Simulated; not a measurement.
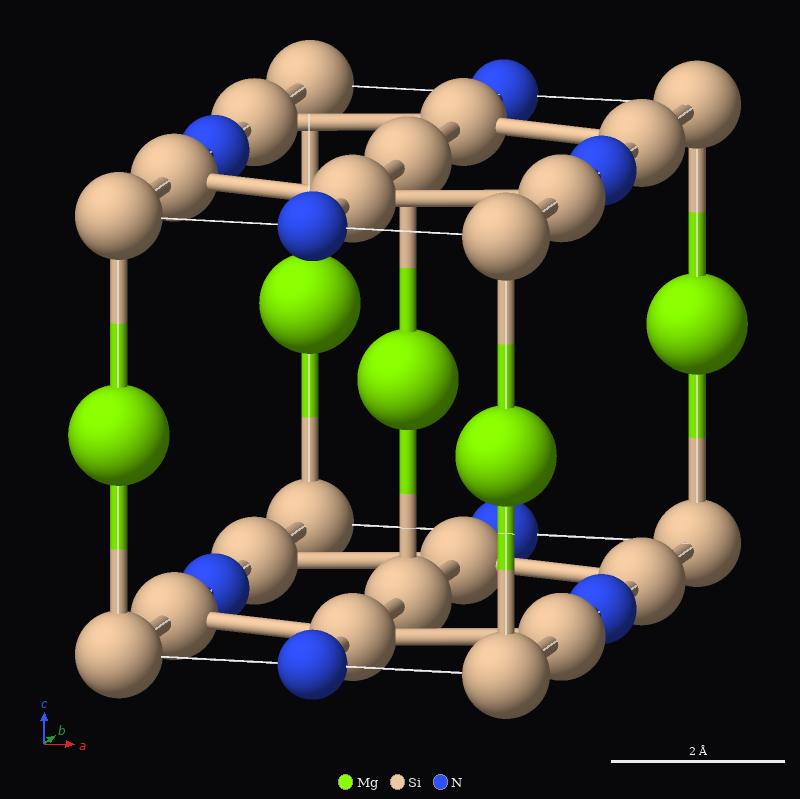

Figure: ball-and-stick view slightly off an axis. Lines trace the edges of the conventional unit cell. Cell: a = 4.65 Å, b = 8.25 Å, c = 5.17 Å, α = 90.00°, β = 90.00°, γ = 90.00°.

The starting point was a random cell made by a generator, so it need not be a real form of the compound. Earlier steps of the study may have refined or changed the cell and positions. It went into a calculation with the program.

**In words:**

The stoichiometry is MgSi$_{3}$N. The symmetry is that of Cmmm (No. 65), on a base-centred orthorhombic lattice. Cell content: 2 Mg, 6 Si, 2 N, that is 2 formula units. Mg sits among two Si in a linear arrangement at about 2.6 Å. Each N is bonded to two Si in a linear arrangement at about 1.7 Å. Si takes two kinds of site: 4i with three Si and one N (about 2.4 Å to Si, 1.7 Å to N); 2a with two Mg and two Si in a distorted square planar arrangement (about 2.6 Å to Mg, 2.4 Å to Si). The bonds build a three-dimensional framework.

Setup: DFT PBE, scalar-relativistic, plane waves, PAW; 420 eV cutoff, k-points about 0.16 Å⁻¹ apart, Gaussian smearing of 0.1 eV, no spin polarisation.

**Classify it as metallic or gapped, with the value.**

No gap: in this calculation bands cross the Fermi level.

**Give the Bader charge of each element.**

Mg +1.28 e; Si -0.36 to +0.63 e; N -2.17 e.

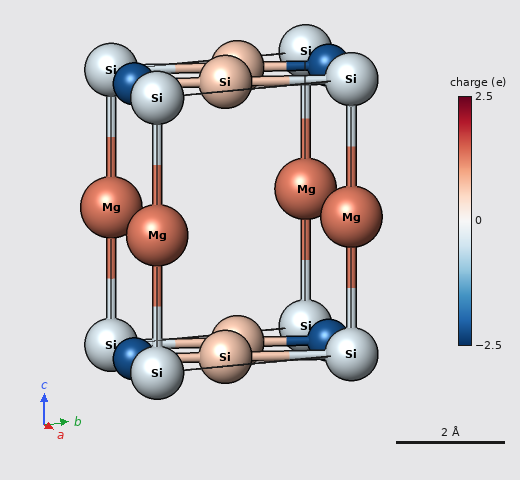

The atoms coloured by those charges. The run's cell of 5 atoms is drawn in a reduced setting, so axes and origin can differ from the first picture.

**Is the structure in equilibrium?**

Yes. The largest force is 0.01 eV/Å. The pressure is 0.0 GPa, close to zero.

Timing: the PBE single point behind this (5 atoms in its input) took 2.5 min (wall time) on one thread of Intel Xeon at 2.7 GHz, with a peak memory of 0.7 GiB. Command: `dft run input.yaml --threads 1 --pin off --max-ram 2560MiB --backend cpu --events-out ev --progress --plain --runs-dir out`. The host was shared, and the program was a development build.
